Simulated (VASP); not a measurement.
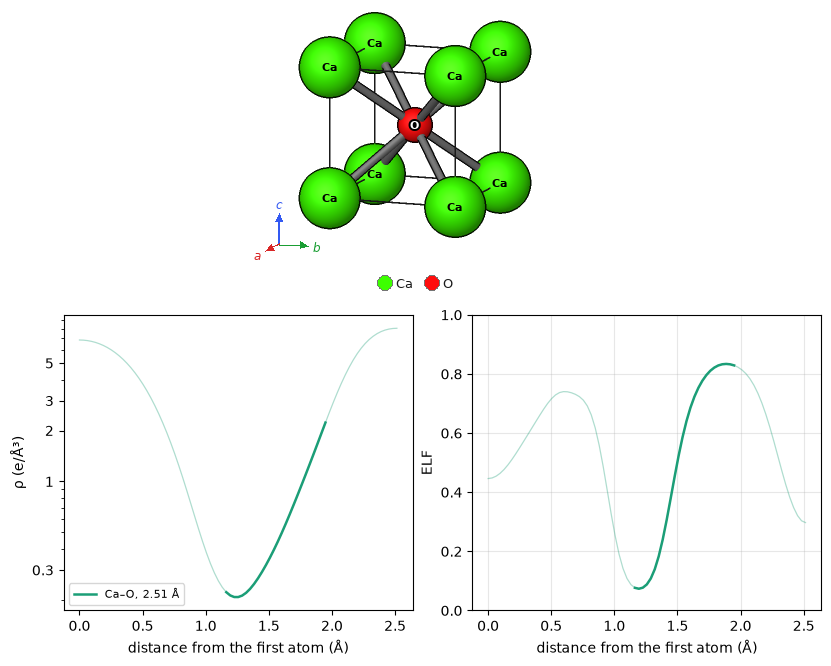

Figure 1: CaO. Valence pseudo-density and electron localisation function along straight lines between neighbouring atoms. Thin, pale parts lie inside the atomic spheres. The structure is drawn too.

Space group Pm-3m; a generated structure, not necessarily the stable one; computed pressure about 4 GPa in this cell.

Method: VASP 6.6.1, Kohn-Sham DFT of a periodic cell, PBE, VASP PAW PBE potentials, recommended.

In a PAW calculation such maps are meaningful between the atoms, not at the nuclei.

**What can be read from the curves?**

Ca–O (2.51 Å): the density is about 0.21 e/Å³ at the midpoint; the ELF is about 0.10 at the midpoint (a largely ionic contact).

Time and hardware: the PBE single point behind this (2 atoms in its input) took 14 s (wall time) on one MPI rank of Intel Xeon Platinum 8259CL (Skylake/Cascade Lake). The host was shared, so the time is rough.
